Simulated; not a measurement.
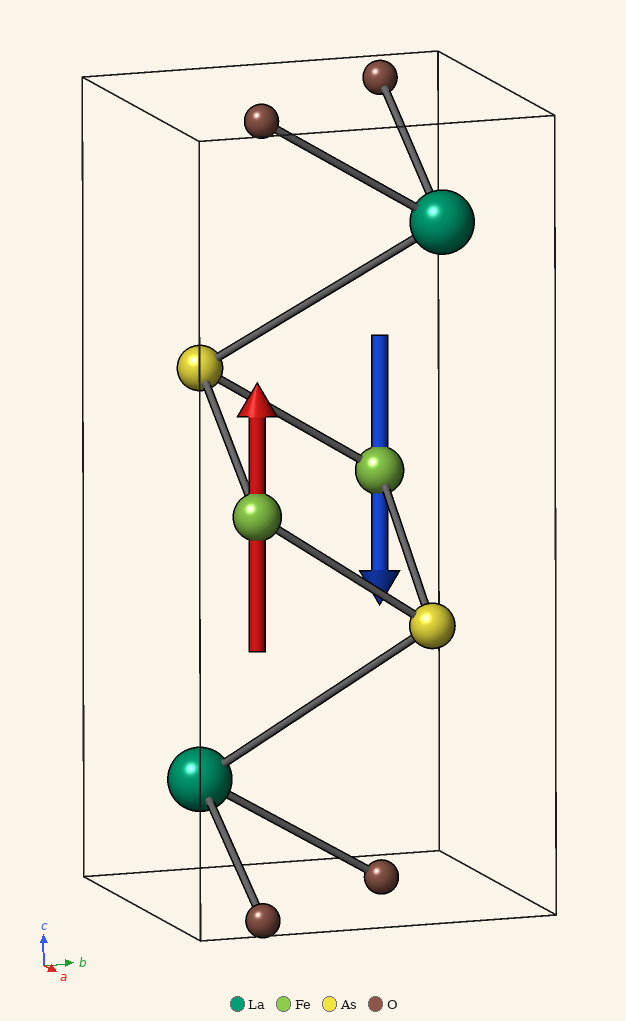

Ball-and-stick representation of a periodic structure, projected slightly off an axis. The lines enclose the simulation cell; boundary atoms appear with their images. Arrows are the site magnetic moments above 0.25 μB (those induced on non-metal atoms are left out); longer means larger, and red and blue are up and down (without spin-orbit coupling the axis itself is arbitrary).

This is the lowest state found for LaFeAsO. Theory: DFT, PAW plane waves, r2SCAN+U. Numerical settings: a 500 eV plane-wave basis, 5×5×2 k-mesh, Gaussian smearing of 0.2 eV, U_eff = 3.07 eV on Fe d, collinear spins.

### Characterise the magnetic order.

Antiferromagnetic (within this cell). Site moments: 1 Fe +3.1 μB and 1 Fe −3.1 μB. The net spin moment of the whole cell is 0.0 μB.

The geometry is that of a known structure type with the cell strained and the atoms shaken on purpose, without relaxation. An electronic-structure calculation with the program was run on it.

At this level of theory the cell isn't at rest (compressed, at 9 GPa), so its distances can differ from those at equilibrium, the more so the softer the solid, and its magnetic state may change on relaxation.

Run time: the run behind this (8 atoms in its input) took 3.3 min of wall time on one thread (processor not recorded). The program was a development build.
